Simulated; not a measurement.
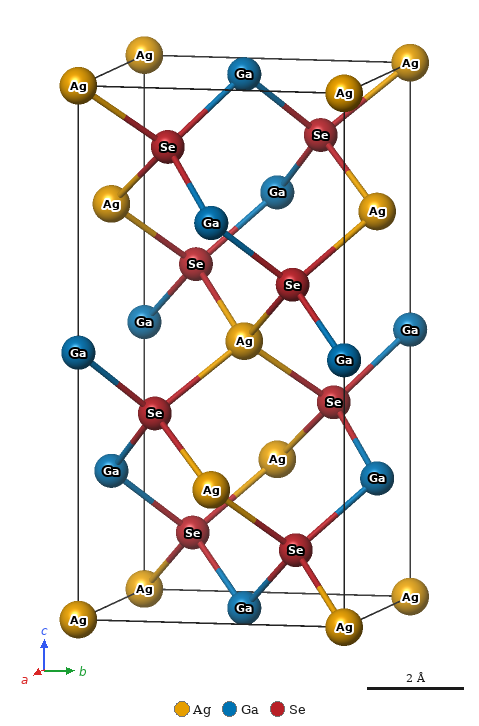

Drawn in the ball-and-stick manner and seen slightly off an axis. The conventional unit cell is drawn as a box. Cell: a = 5.71 Å, b = 5.71 Å, c = 11.20 Å, α = 90.00°, β = 90.00°, γ = 90.00°.

It goes back to a generated cell, made by putting these elements into a known structure type (the compound may or may not exist in this form). The atoms were relaxed in a fixed cell with DFT, PAW plane waves, PBE.

**Summary of the structure:**

This is GaAgSe₂. Space group I-42d (No. 122), lattice body-centred tetragonal. The prototype is chalcopyrite. Content of the cell: 4 Ga, 4 Ag, 8 Se (Z = 4). Each Ag has four Se in a tetrahedral arrangement at about 2.5 Å. Ga is coordinated by four Se in a tetrahedral arrangement at about 2.4 Å. The coordination shell of Se holds two Ag and two Ga in a distorted tetrahedral arrangement (about 2.5 Å to Ag, 2.4 Å to Ga). The bonds build a three-dimensional framework.

Run with DFT, PAW plane waves, PBE and these settings: a 420 eV plane-wave basis, k-points about 0.21 Å⁻¹ apart, Methfessel-Paxton smearing of 0.015 eV, no spin polarisation.

**Is it conducting or gapped at this level?**

A semiconductor at this level, with a gap of 0.54 eV on the k-mesh.

**Give the Bader charge of each element.**

Ga +1.01 e; Ag +0.24 e; Se -0.62 e.

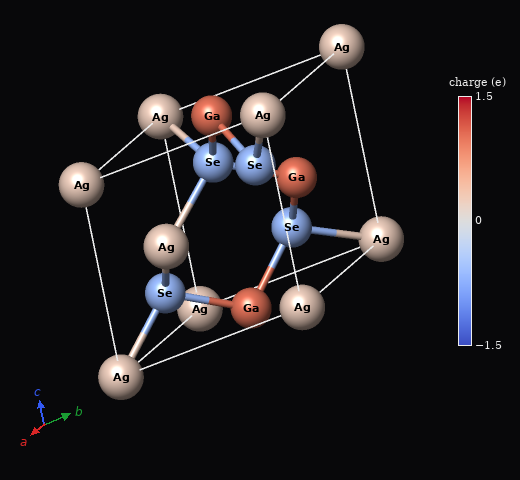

The atoms coloured by those charges. The run's cell of 8 atoms is drawn, so axes and origin can differ from the first picture.

**Does this geometry sit at a stationary point of the energy?**

No. All forces vanish to within 0.01 eV/Å. The pressure is 8.3 GPa, so the cell would expand.

Run time: the run behind this (8 atoms in its input) took 1.8 min (wall time) on 2 threads of Arm Neoverse V2, with a peak memory of 0.68 GiB. The command was `dft run input.yaml --threads 2 --pin off --max-ram 3584MiB --backend cpu --events-out ev --progress --plain --runs-dir out`. The host was shared with other jobs. The program was a development build.
